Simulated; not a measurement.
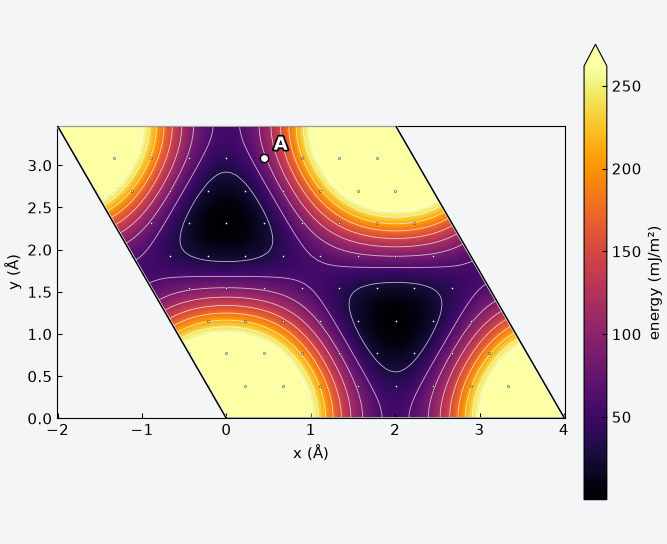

A bilayer of two BeTe sheets of the honeycomb type (4 atoms in the cell). 
- The upper layer of a bilayer is slid over the lower one; relaxed at each slide: nothing; the origin of the map has Be3 above Be1; the distance between the facing planes is held at 3.46 Å.
- Places are given modulo a cell vector. The map is drawn in real space over the plane of the slide.
- Grid: 9 × 9 points; 12 points were computed and 69 follow by symmetry.
- All energies are given in mJ/m² relative to the lowest grid point.
- At a held distance the lowest stacking need not be the one that binds best once the distance relaxes.
- Computed with an electronic-structure code, DFT PBE+D3(BJ), scalar-relativistic, plane waves, PAW. Settings: cutoff 420 eV, k-mesh 9×9×1, gaussian smearing 0.05 eV, no spin polarisation.

Drawn: a smooth colour map with a few white contour lines, dots at the grid points, the outline of one cell of the plane, one colour for all values above the top of the scale, the point A. Between grid points the surface is interpolated.

**Which way does the force act at A, and how strong is it?**

A, at (5/9, 8/9) of the cell vectors, is not a stationary point. The computed force is 0.18 eV/Å in the plane, pointing left in the picture (components −0.17 and −0.07 eV/Å, for the cell of 13.92 Å², or 210 mJ/m² for each Å).

The run behind this (4 atoms in its input) took 1.8 min of wall time on one thread of Intel Xeon 6975P-C (Granite Rapids). The command was `dft run input.yaml --threads 1 --pin off --max-ram 3072MiB --backend cpu --events-out ev --progress --plain --runs-dir out`. The host was shared with other jobs. The program was a development build.
